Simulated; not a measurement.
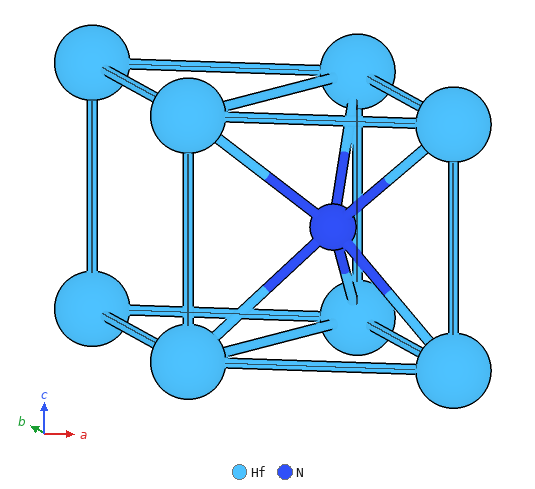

The image is a ball-and-stick drawing of a crystal, viewed slightly off an axis. The edges of the conventional unit cell are marked. Cell: a = 3.09 Å, b = 3.09 Å, c = 2.89 Å, α = 90.00°, β = 90.00°, γ = 120.00°.

It goes back to a structure type filled with these elements by a generator (whether the compound takes this form wasn't checked). Earlier steps of the study, as a rule a relaxation of our own, may have changed the cell and positions, so they can lie some per cent off the listed ones. A calculation with the program used it as input.

> Caption:

The formula is HfN. Space group: P-6m2 (No. 187). Lattice: primitive hexagonal. The prototype is tungsten carbide (WC) type. With Z = 1, the cell contains 1 Hf, 1 N. About every Hf there are eight Hf and six N (about 2.9 to 3.1 Å to Hf, 2.3 Å to N). Each N atom is coordinated by six Hf in a trigonal prismatic arrangement at about 2.3 Å. The bonds build a three-dimensional framework.

Setup: DFT r2SCAN, scalar-relativistic, plane waves, PAW; wavefunction cutoff 500 eV, k-point mesh 12×12×12, Gaussian smearing of 0.05 eV, no spin polarisation.

> Metal or not?

No gap: in this calculation bands cross the Fermi level.

> List the Bader charges.

Hf +1.82 e; N -1.82 e.

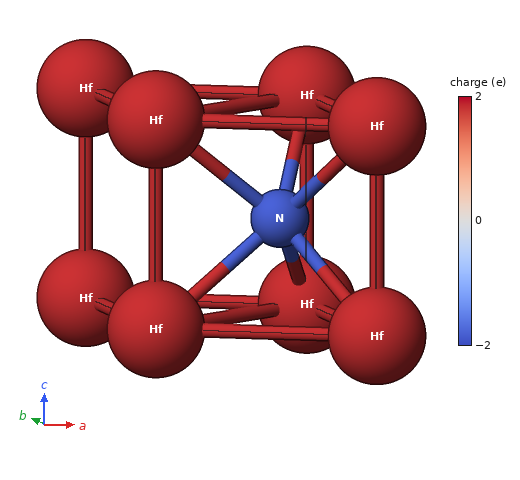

The atoms coloured by those charges. The run's cell of 2 atoms is drawn.

> Does the calculation find this structure at rest?

Yes. All forces vanish to within 0.01 eV/Å. The pressure is 0.0 GPa, close to zero.

Run time: the r2SCAN single point behind this (2 atoms in its input) took 35 s of wall time on 2 threads of Arm Neoverse V1, with a peak memory of 0.47 GiB. The command was `dft run input.yaml --threads 2 --pin off --max-ram 2662MiB --backend cpu --events-out ev --progress --plain --runs-dir out`. The host was shared, so the time is rough. The program was a development build.
